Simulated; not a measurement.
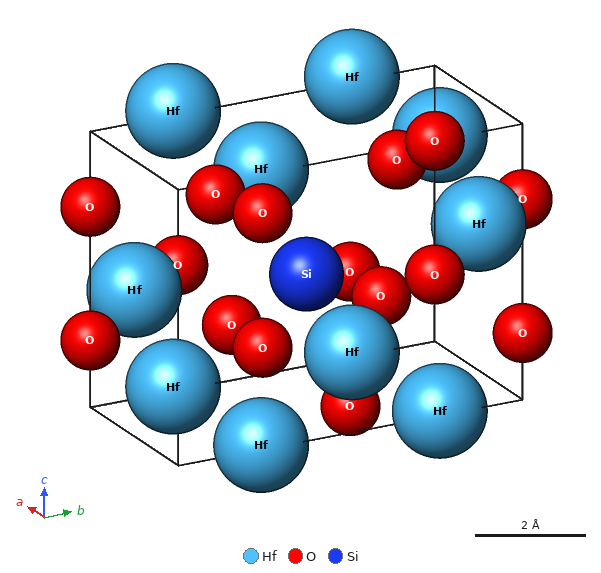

Drawn in the spheres-only manner and seen from a general direction. The conventional unit cell is drawn as a box.

Hf$_{3}$SiO$_{8}$, space group Pmm2 (No. 25), a = 3.39 Å, b = 7.13 Å, c = 5.38 Å, α = 90.00°, β = 90.00°, γ = 90.00°.

Run with difference of finished runs, DFT, r2SCAN, plane waves, PAW and these settings: plane-wave cutoff 500 eV.

Question: Metal or not?

Answer: An insulator at this level, with a gap of 3.61 eV.

It goes back to a structure type filled with these elements by a generator (whether the compound takes this form wasn't checked). Earlier steps of the study may have refined or changed the cell and positions. It was run through an electronic-structure code as a DFT input.
